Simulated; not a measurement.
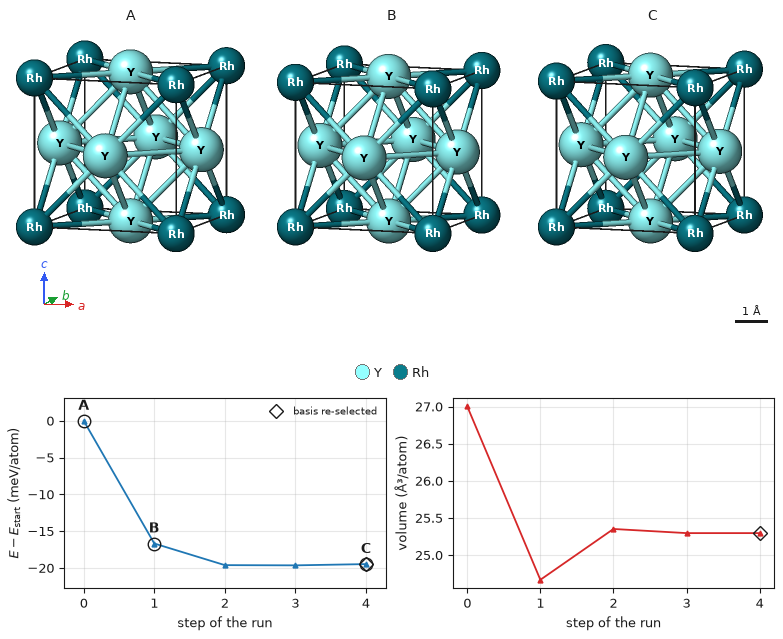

Frames of a relaxation of solid Y₃Rh (built on the Cu3Au (L1_2)_221 type), marked on the history of the run. Style: ball-and-stick. Shown: the cell of the calculation, slightly off an axis.

Case: Cu3Au (L1_2) type (Pm-3m, No. 221).

The calculation used DFT PBE, scalar-relativistic, plane waves, PAW.

Input file:
```yaml
crystal:
  lattice:
    - [4.7623923618, 0.0, 0.0]
    - [0.0, 4.7623923618, 0.0]
    - [0.0, 0.0, 4.7623923618]
  atoms:
    - { symbol: "Y", position: [0.0, 0.5, 0.5] }
    - { symbol: "Y", position: [0.5, 0.0, 0.5] }
    - { symbol: "Y", position: [0.5, 0.5, 0.0] }
    - { symbol: Rh, position: [0.0, 0.0, 0.0] }
basis:
  ecutwfc: 420
kpoints:
  mp_grid: { grid: [10, 10, 10] }
hamiltonian:
  xc: pbe
scf:
  occupations: { method: gaussian, width: 0.1 }
output:
  forces: true
  stress: true
  eigenvalues: true
relax:
  adjacent_minimum: "off"
  f_tol: 0.01
  max_steps: 80
  cell: { stress_tol: 0.05 }
```

Command:
```bash
dft run input.yaml --threads 1 --pin off --max-ram 2560MiB --backend cpu --events-out ev --progress --plain --runs-dir out
```

### Describe the path.

The energy falls by 19.5 meV per atom in 3 accepted moves (4 points after the start). All forces vanish by symmetry, so only the cell relaxes. Pressure: −3.48 GPa at the start and 0.00 GPa at the end. The SCF was repeated once at an unchanged geometry on a basis and grid sized afresh for the cell, which shifted the energy by 0.2 meV per atom at most. No atom moves by more than 0.005 Å relative to the cell. The drawn cell changes as follows: a = b = c 4.762 → 4.660 Å (−2.2 %); the volume changes by −6.3 %. Some distances before and after: Y1–Y2 3.368 → 3.295 Å, Y1–Rh4 3.368 → 3.295 Å. The space group stays Pm-3m (No. 221). Energy changes below include the shifts from bases selected anew. From step 0 to 1: volume −8.6 %, energy −16.7 meV per atom. From step 1 to 4: volume +2.5 %, energy −2.8 meV per atom.

| step | E − E(0), meV/atom | pressure, GPa | volume, Å³/atom | note |
| --- | --- | --- | --- | --- |
| 0 | 0.00 | -3.48 | 27.003 |  |
| 1 | -16.67 | 1.58 | 24.669 |  |
| 2 | -19.61 | -0.14 | 25.353 |  |
| 3 | -19.64 | 0.00 | 25.298 |  |
| 4 | -19.47 | 0.00 | 25.298 | same geometry, new basis |

Run time: the PBE cell relaxation behind this (4 atoms in its input) needed 32 s of wall time on one thread of Intel Xeon Platinum 8375C (Ice Lake), with a peak memory of 0.5 GiB. The host was shared, and the program was a development build.
